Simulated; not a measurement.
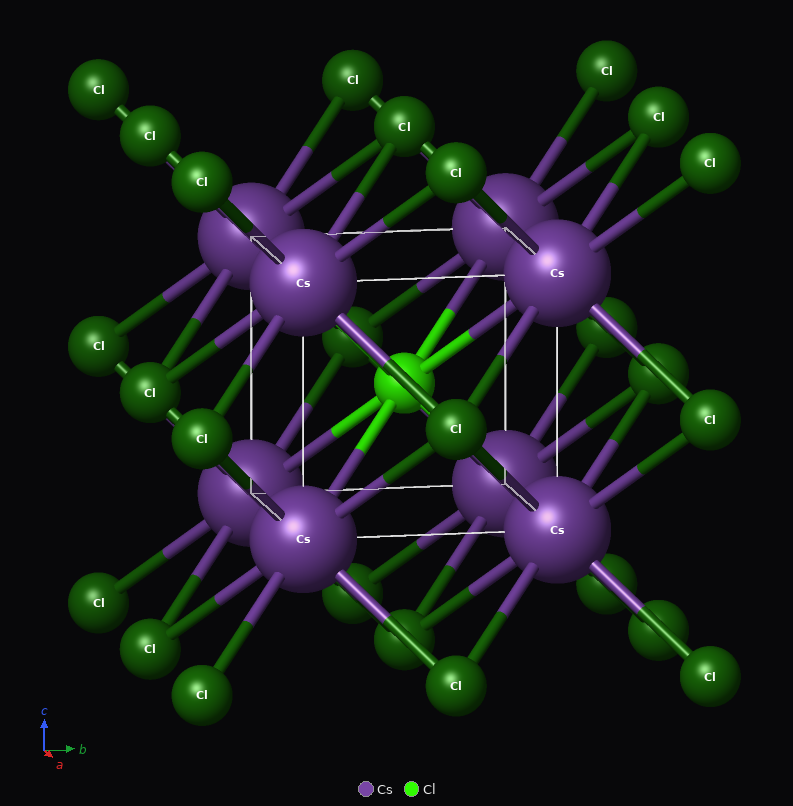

The figure gives a ball-and-stick picture of the atoms, viewed slightly off an axis. The unit cell is outlined; an atom on or near a face, edge or corner is repeated at each equivalent position. The first bonded neighbours in the surrounding cells are also shown, in fainter colours.

CsCl, a = 4.115 Å, b = 4.115 Å, c = 4.141 Å, α = 90.00°, β = 90.00°, γ = 90.00°. Strictly the space group is P4/mmm (No. 123, within 0.01 Å). It is a distorted form of a primitive cubic structure, space group Pm-3m (No. 221) within 0.25 Å: caesium chloride (CsCl, B2) type. Starting structure: a structure type filled with these elements by a generator (whether the compound takes this form wasn't checked). The cell was then strained or its atoms displaced on purpose. The program was used for an electronic-structure calculation on it.

This one geometry was computed with an electronic-structure code (DFT, plane waves, PAW) at three levels of theory: HSE06, PBE and r2SCAN. It was relaxed with r2SCAN and then strained.

Question: How does the band gap change with the level of theory?

Answer: PBE: a gap of 5.26 eV, direct; r2SCAN: a gap of 5.89 eV, direct; HSE06: a gap of 6.58 eV, direct.

Question: Collect the results in a table.

Answer:
| level | cutoff (eV) | k-mesh of the run's cell | gap (eV) | pressure (GPa) |
| --- | --- | --- | --- | --- |
| HSE06 | 420 | 4×4×4 | 6.58 | 0.7 |
| PBE | 420 | 6×6×6 | 5.26 | 1.0 |
| r2SCAN | 500 | 6×6×6 | 5.89 | 0.2 |

Gaps are taken on the k-mesh, the band path or extra points of each run.

Wall-clock times with 2 atoms in the input: PBE single point, 5 s; r2SCAN single point, 9.5 s; HSE06 single point, 2 min. They ran on 4 threads (processor not recorded). Launch command: `dft run input.yaml --threads 4 --pin off --max-ram 3686MiB --backend cpu --events-out ev --progress --plain --runs-dir out`. This isn't a like-for-like benchmark. The program was a development build.
